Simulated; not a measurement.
## PbF2: density-of-states calculation

PbF2 (Fm-3m, 3 atoms in the cell), computed with DFT PBE, spin-orbit coupling, plane waves, PAW.

Figures and captions count atoms from 1; the log counts them from 0 in places.

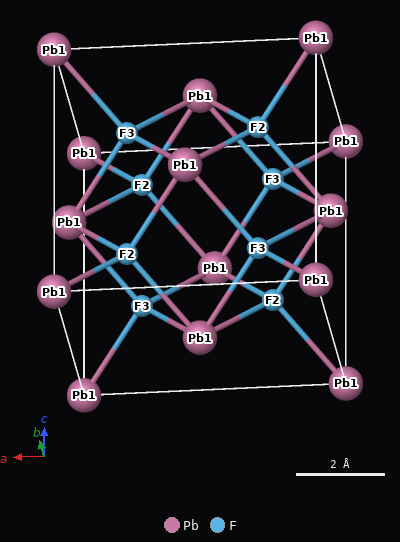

Fig. 1: The input geometry (ball-and-stick view of the cell 4 times as large as that of the calculation, set on its symmetry axes, seen at an oblique angle; atoms are numbered from 1 in the order of the input). An atom can appear more than once, as a periodic image.

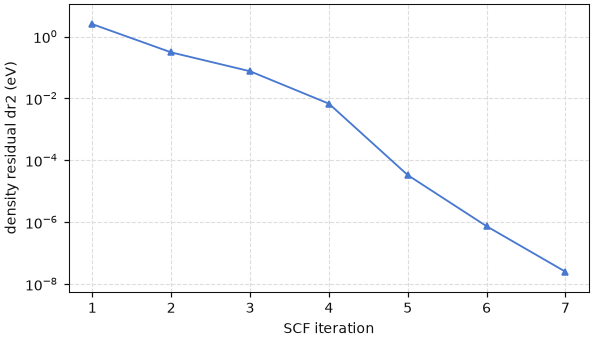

Fig. 2: Convergence of the self-consistent field: density residual dr2 against the SCF iteration. The residual falls at every step.

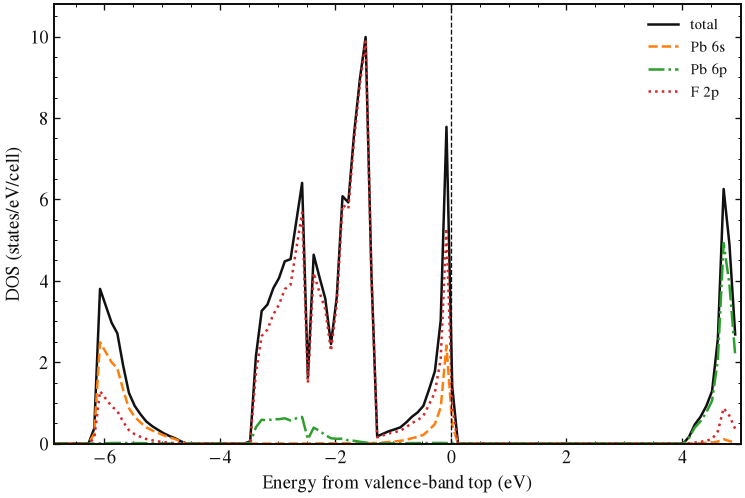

Fig. 3: Density of states (projected on Löwdin-orthogonalised atomic shells), with energies from the valence-band top. There is a gap of 4.04 eV on the k-point mesh.

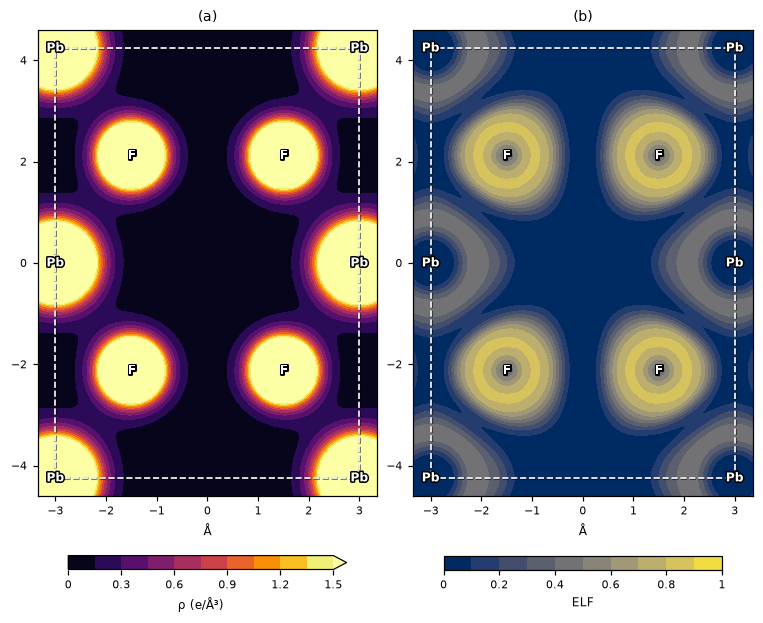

Fig. 4: (a) valence electron density; (b) electron localisation function on the (101) plane of the conventional cell. Away from the nuclei the density in this plane falls to 0.003 e/Å³ at its lowest. The plotted fields are those of the smooth pseudo-waves, so they aren't physical inside the PAW spheres.

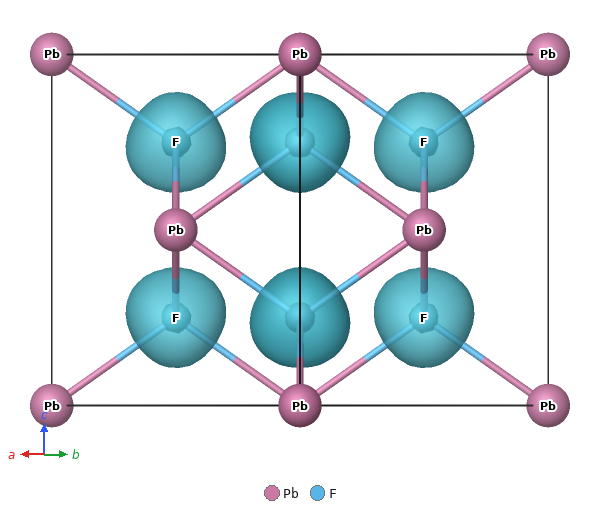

Fig. 5: Isosurface of the electron localisation function at 0.65 (cyan), seen along [110]. Core shells and regions of very low density are left out. Sticks mark near contacts. The outline is the cell set on symmetry axes.

The input that produced these results follows, with the program's output.

The input
```yaml
crystal:
  lattice:
    - [0.0, 3.0003645022, 3.0003645022]
    - [3.0003645022, 0.0, 3.0003645022]
    - [3.0003645022, 3.0003645022, 0.0]
  atoms:
    - { symbol: Pb, position: [0.0, 0.0, 0.0] }
    - { symbol: F, position: [0.25, 0.25, 0.25] }
    - { symbol: F, position: [0.75, 0.75, 0.75] }
basis:
  ecutwfc: 420
  ecutrho_ratio: 4
kpoints:
  mp_grid: { grid: [10, 10, 10] }
hamiltonian:
  xc: pbe
scf:
  occupations: { method: gaussian, width: 0.05 }
output:
  forces: true
  stress: true
  eigenvalues: true
  populations: true
  dos: { projected: true, de: 0.02 }
  write_density: true
  write_potential: true
  elf: true
  volumetric_format: npy
magnetization:
  noncollinear: true
  spin_orbit: true
```

Launched with:
```bash
dft run input.yaml --threads 4 --pin off --max-ram 7168MiB --backend cpu --events-out ev --progress --plain --runs-dir out
```

The program's output
```
Engine: dft, x86_64-unknown-linux-gnu
Pseudopotentials: kind: paw_fr
Pseudopotential: Pb, paw_fr, valence charge 14, recommended cutoff 420 eV (normal), Pb.paw#standard-fr
Pseudopotential: F, paw_fr, valence charge 7, recommended cutoff 420 eV (normal), F.paw#standard-fr
Functional definition: PBE
  parameter kappa = 0.804
  parameter beta = 0.06672455060314922
  exchange = pbe_x(kappa = kappa, mu = beta*pi^2/3)
  correlation = pbe_c(beta = beta)
non-collinear run that drives no moment, with spin-orbit: no starting moment large enough to seed its density (crystal.atoms[].spin), no starting occupations that ask for one, no magnetisation constraint and no magnetic field, so the semilocal B_xc is pinned to zero
Crystal: 3 atoms, lattice volume = 54.020 Å³
Basis set: ecut = 420 eV, 1067 PW (Γ), exchange–correlation on 60×60×60 points (8 copies of the dense FFT grid, shifted against one another)
Bands: 36, of which v1, the nominal top of the filled ones, is band 28 counted from 1 (27 counted from 0)
Symmetry: 48 space group operations + 48 with time reversal
Magnetic group: BNS 225.117 (UNI 1619), of the structure as read, at distance tolerance 3.8e-5 Å
k-points: 47 of 1000
Projection manifold: j_resolved (fully-relativistic pseudo-atomic orbitals)
Non-local potential: Pb, projectors of the file, l = 0: 2, l = 1: 4, l = 2: 4, l = 3: 4
Non-local potential: F, projectors of the file, l = 0: 2, l = 1: 4, l = 2: 2
PAW form: soft (Blöchl's): semilocal exchange-correlation on the pseudo side does not see the compensation charge
PAW one-centre angular grid: Pb, 590 points (default); XC on 96 Gauss nodes
PAW one-centre angular grid: F, 110 points (default); XC on 64 Gauss nodes
Initial density: superposition of atomic densities (chi_scale 0.1, normalization cell, long waves kept (reshape's long-wave potential 0.01 eV rms))
Initial wavefunctions: pseudopotential atomic-orbital guess
Functional: x = pbe(κ = 0.804, μ = 0.2195149727645171), c = pbe(β = 0.06672455060314922)
SCF iter   1: F=—  HF=-13563.759998 eV  |F-HF|=—  |Δ(HF+E_count)|=         —  Δρ=7.41e-2  dr2=2.51e0  dr2_m=0.00e0 (ungated)  ethr=3.10e-3  |M|=0.00e0 ∫|m|=0.00e0 μB  |m|>n=0.0e0 m-floor=0.0e0 τ_xc=0.0e0  β_m=0.30  ⟨swp⟩=9.5  Hψ=4556  notcnv=0  defer=24
preconditioner: auto → none  [insulator: Δε(μ)=3.066 eV  Ē_g=17.085 eV  σ=0.050 eV  W_gap=1.00  n_scr=14 (ndim 8)  ℏωp=26.7 eV  f_vac=0.069  D(μ)=0.00/eV (n_scr^D=0)  ε∞_Penn≈3.4]
SCF iter   2: F=—  HF=-13563.049000 eV  |F-HF|=—  |Δ(HF+E_count)|=   7.11e-1  Δρ=2.28e-2  dr2=3.07e-1  dr2_m=0.00e0 (ungated)  ethr=3.10e-3  |M|=0.00e0 ∫|m|=0.00e0 μB  |m|>n=0.0e0 m-floor=0.0e0 τ_xc=0.0e0  β_m=0.33  ⟨swp⟩=3.0  Hψ=1938  notcnv=0  defer=96
SCF iter   3: F=—  HF=-13563.007239 eV  |F-HF|=—  |Δ(HF+E_count)|=   4.18e-2  Δρ=1.34e-2  dr2=7.54e-2  dr2_m=0.00e0 (ungated)  ethr=1.10e-3  |M|=0.00e0 ∫|m|=0.00e0 μB  |m|>n=0.0e0 m-floor=0.0e0 τ_xc=0.0e0  β_m=0.47  ⟨swp⟩=3.5  Hψ=1774  notcnv=0  defer=98
SCF iter   4: F=—  HF=-13563.033648 eV  |F-HF|=—  |Δ(HF+E_count)|=   2.64e-2  Δρ=4.97e-3  dr2=6.76e-3  dr2_m=0.00e0 (ungated)  ethr=2.69e-4  |M|=0.00e0 ∫|m|=0.00e0 μB  |m|>n=0.0e0 m-floor=0.0e0 τ_xc=0.0e0  β_m=0.65  ⟨swp⟩=3.0  Hψ=1639  notcnv=0  defer=98
SCF iter   5: F=—  HF=-13563.039364 eV  |F-HF|=—  |Δ(HF+E_count)|=   5.72e-3  Δρ=2.85e-4  dr2=3.32e-5  dr2_m=0.00e0 (ungated)  ethr=2.42e-5  |M|=0.00e0 ∫|m|=0.00e0 μB  |m|>n=0.0e0 m-floor=0.0e0 τ_xc=0.0e0  β_m=0.69  ⟨swp⟩=2.0  Hψ=1265  notcnv=0  defer=98
SCF iter   6: F=—  HF=-13563.039358 eV  |F-HF|=—  |Δ(HF+E_count)|=   6.09e-6  Δρ=5.04e-5  dr2=7.40e-7  dr2_m=0.00e0 (ungated)  ethr=1.19e-7  |M|=0.00e0 ∫|m|=0.00e0 μB  |m|>n=0.0e0 m-floor=0.0e0 τ_xc=0.0e0  β_m=0.82  ⟨swp⟩=2.0  Hψ=1442  notcnv=0  defer=98
SCF iter   7: F=-13563.039358 eV  HF=-13563.039358 eV  |F-HF|=1.81e-8  |Δ(HF+E_count)|=   2.44e-7  Δρ=6.78e-6  dr2=2.50e-8  dr2_m=0.00e0 (ungated)  ethr=3.57e-10  |M|=0.00e0 ∫|m|=0.00e0 μB  |m|>n=0.0e0 m-floor=0.0e0 τ_xc=0.0e0  ⟨swp⟩=16.5  Hψ=6834  notcnv=0
SCF 1 converged in 7 iterations: F = -13563.039358 eV  dr2 = 2.50e-8
  greatest PAW one-centre occupation: 0.983 electrons in one spin orbital (limit 2), on the Pb atom at site 0 (counted from 0), in its partial waves of l = 2
SCF converged after 7 iterations
Magnetization: |M| = 0.0000 μB,  M = (+0.0000, +0.0000, +0.0000) μB
Absolute magnetization: 0.0000 μB (∫|m|)
  site 0: m = (+0.0000, +0.0000, +0.0000) μB, |m| = 0.0000 μB  (R = 1.07 Å)
  site 1: m = (+0.0000, +0.0000, +0.0000) μB, |m| = 0.0000 μB  (R = 1.07 Å)
  site 2: m = (+0.0000, +0.0000, +0.0000) μB, |m| = 0.0000 μB  (R = 1.07 Å)
Free energy (F): -13563.039358 eV
Harris-Foulkes:  -13563.039358 eV  (|F-HF|=1.81e-8)
Internal energy: -13563.039358 eV  (E = F + TS)
E sigma→0 (E₀):  -13563.039358 eV
Fermi energy:    6.470910 eV
--- Per-component energies (eV) ---
  E_band       = -134.504753
  E_kinetic    = 697.649505
  E_local      = -2293.007312  (includes V_loc(G=0)·N_el)
  E_nonlocal   = 497.332004
  E_hartree    = 879.901959
  E_xc         = -381.401597
  E_vxc        = -337.888566  (∫ρ·V_xc dr)
  E_paw        = -10840.905590  (= ΣΔE_a)
  E_vpaw       = -458.402605  (= ΣTr[D̂ρ^β])
  E_aug_tail   = 0.004116  (compensation charges beyond the density's cutoff)
  E_ewald      = -2122.612443
  E_smearing   = -0.000000  (= −TS)
  E_closure    = 0.000000  (closes the sum)
  Σ components = -13563.039358   (vs F -13563.039358, Δ=0.00e0)
--- Forces (eV/Å), atoms counted from 1 ---
  atom   1  Pb     0.00000000     0.00000000     0.00000000
  atom   2  F      0.00000000     0.00000000    -0.00000000
  atom   3  F     -0.00000000    -0.00000000    -0.00000000
  max |Σ_I F_I| component: 2.78e-17 eV/Å
--- Stress (GPa, compression-positive) ---
       -0.092206      -0.000000       0.000000
        0.000000      -0.092206      -0.000000
       -0.000000      -0.000000      -0.092206
  P = ⅓ Tr σ = -0.0922 GPa (-0.922 kbar)
--- Band table (eV; the first three rows and the last of 47) ---
  k-point 0: bands = ["-16.3848", "-16.3848", "-15.8324", "-15.8324", "-11.3938", "-11.3938", "-11.3938", "-11.3938", "-8.8607", "-8.8607", "-8.8229", "-8.8229", "-8.8229", "-8.8229", "-0.1241", "-0.1241", "2.1888", "2.1888", "2.1896", "2.1896", "2.1896", "2.1896", "2.5498", "2.5498", "2.7096", "2.7096", "2.7096", "2.7096", "9.4507", "9.4507", "11.8567", "11.8567", "11.8567", "11.8567", "15.0345", "15.0345"]
  k-point 1: bands = ["-16.3676", "-16.3676", "-15.8482", "-15.8482", "-11.3933", "-11.3933", "-11.3853", "-11.3853", "-8.8525", "-8.8525", "-8.8193", "-8.8193", "-8.8179", "-8.8179", "-0.2759", "-0.2759", "2.0944", "2.0944", "2.1623", "2.1623", "2.1769", "2.1769", "2.5854", "2.5854", "2.6903", "2.6903", "2.9261", "2.9261", "9.4315", "9.4315", "11.5778", "11.5778", "11.9349", "11.9349", "15.6379", "15.6379"]
  k-point 2: bands = ["-16.3201", "-16.3201", "-15.8913", "-15.8913", "-11.3921", "-11.3921", "-11.3637", "-11.3637", "-8.8430", "-8.8430", "-8.8100", "-8.8100", "-8.7931", "-8.7931", "-0.6094", "-0.6094", "1.9502", "1.9502", "2.0949", "2.0949", "2.1445", "2.1445", "2.5726", "2.5726", "2.6388", "2.6388", "3.4223", "3.4223", "9.3407", "9.3407", "11.2472", "11.2472", "12.1418", "12.1418", "16.7476", "16.7476"]
  k-point 46: bands = ["-16.1049", "-16.1049", "-16.0750", "-16.0750", "-11.3545", "-11.3545", "-11.3160", "-11.3160", "-8.7971", "-8.7971", "-8.7596", "-8.7596", "-8.7212", "-8.7212", "-1.6724", "-1.6724", "1.0053", "1.0053", "1.7154", "1.7154", "2.2897", "2.2897", "3.0116", "3.0116", "3.1159", "3.1159", "4.4439", "4.4439", "9.2885", "9.2885", "11.0455", "11.0455", "12.0766", "12.0766", "14.5213", "14.5213"]
--- Löwdin populations: 3 sites ---
  site symbol       q [e]
     0     Pb     12.8471
     1      F      7.5383
     2      F      7.5383
  spilling = 0.002726 (of n_electrons = 28.000000)
```

Key numbers

```tsv
quantity	value
outcome	converged
space group (tolerance 0.01 Å)	Fm-3m (225)
electrons treated	28
free energy	−13563.0394 eV
Fermi energy	6.471 eV
gap on the k-point mesh	4.04 eV
net moment of the cell	0.00 μB
integrated absolute moment	0.00 μB
pressure	−0.09 GPa
largest force (length of the vector)	under 0.001 eV/Å
hardware	4 threads of AMD EPYC (Zen 5), 32 GiB of memory available, shared host
wall time	2.3 s (CPU time 8.3 s)
peak memory	0.64 GiB
```
